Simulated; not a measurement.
```yaml
crystal:
  lattice:
    - [3.43885, 0.00000, 0.00000]
    - [-1.71943, 2.97813, 0.00000]
    - [0.00000, 0.00000, 7.44692]
  atoms:
    - { symbol: Sm, position: [0.00000, 0.00000, 0.00000] }
    - { symbol: B, position: [0.33333, 0.66667, 0.25000] }
    - { symbol: B, position: [0.66667, 0.33333, 0.25000] }
    - { symbol: Sm, position: [0.00000, 0.00000, 0.50000] }
    - { symbol: B, position: [0.33333, 0.66667, 0.75000] }
    - { symbol: B, position: [0.66667, 0.33333, 0.75000] }
```

Space group P6/mmm; started from the AlB2 prototype; computed pressure about −5 GPa in this cell; the SCF solution may not be the lowest one; Hubbard U of 6 eV on Sm f only; spin-polarised.

These are results of DFT LDA+U, scalar-relativistic, plane waves, PAW, not measurements.

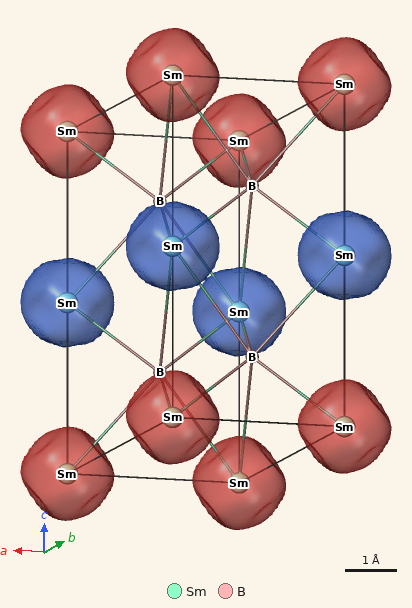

SmB$_{2}$. Isosurfaces of the spin density (up minus down) at +0.2 (red) and −0.2 e/Å³ (blue), seen at an oblique angle. Sticks mark near contacts.

In a PAW calculation such maps are meaningful between the atoms, not at the nuclei.

**Which atoms carry the moments, and with what signs?**

The largest spin moments sit on Sm: +5.0 μB and −5.0 μB in one cell of 6 atoms: antiferromagnetic in this solution, which needn't be the ground state, with nearest magnetic neighbours parallel and the sign changing further off. The cell of the calculation (6 atoms) carries 0.0 μB of net spin moment.

Cost: the LDA+U single point behind this (6 atoms in its input) needed 56 s (wall time) on 4 threads of Intel Xeon Platinum 8488C (Sapphire Rapids), with a peak memory of 1.1 GiB. Launch command: `dft run input.yaml --threads 4 --pin off --max-ram 9216MiB --backend cpu --events-out ev --progress --plain --runs-dir out`. The host was shared, and the program was a development build.
